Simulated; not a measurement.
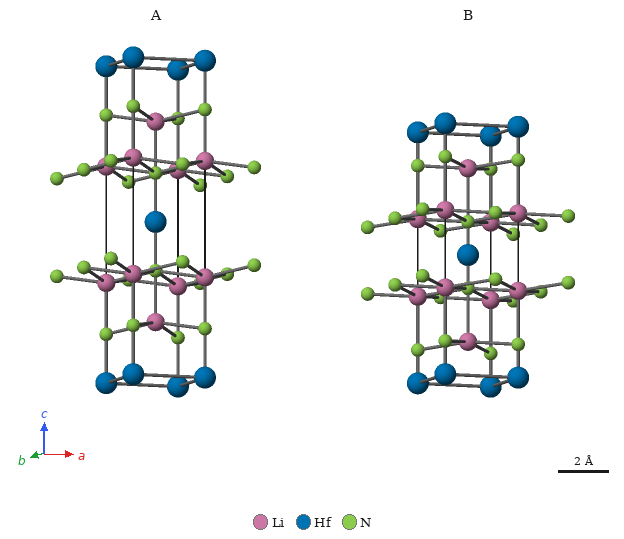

Two geometries of a crystal of Li$_{2}$HfN$_{2}$ (built on the K2NiO2-139 type type), drawn at one scale. One is the start of a relaxation, the other its converged end. The picture is a ball-and-stick view of the conventional cell (2 times the calculation's cell), seen from a free direction. Lengths and directions refer to the drawn axes.

These are results of DFT, PBEsol, plane waves, PAW, not measurements. Settings: plane-wave cutoff 420 eV; k-point mesh 10 × 10 × 10; occupations fermi dirac; smearing width 0.03 eV; no spin polarisation; cell and atoms relaxed; force threshold 0.01 eV/Å; at most 120 steps.

Question: Which geometry has the lower energy?

Answer: Structure A is the relaxed one. The energy falls by 3391 meV per atom in 11 accepted moves (14 points after the start). The largest force component goes from 47 to 0.00049 eV/Å. The pressure goes from 147.00 to 0.00 GPa. At 3 points the geometry stayed and the basis and grid were re-selected for the new cell (energy shift of 35.6 meV per atom at most each time). The largest moves relative to the cell, 0.38 Å, are those of Li atoms. By element the largest moves are Li 0.38 Å, N 0.28 Å. Hf stays in place. The volume changes by +22.1 %, with a = b 3.118 → 3.066 Å (−1.7 %), c 10.124 → 12.786 Å (+26.3 %). Among the contacts that change: Hf–N 1.344 → 1.973 Å, Hf–Li 2.703 → 3.197 Å, Li–N 2.155 → 2.071 Å, Hf–Hf 3.118 → 3.066 Å. Among the angles between lasting bonds that change: N–Li–N 168.6° → 160.3°, Li–N–Li 168.6° → 160.3°, N–Li–N 95.7° → 99.9°. The space group stays I4/mmm (No. 139).

The PBEsol relaxation behind this (5 atoms in its input) took 2.2 min of wall time on 2 threads of Arm Neoverse N1, with a peak memory of 0.46 GiB. The command was `dft run input.yaml --threads 2 --pin off --max-ram 2211MiB --backend cpu --events-out ev --progress --plain --runs-dir out`. The host was shared, so the time is rough. The program was a development build.
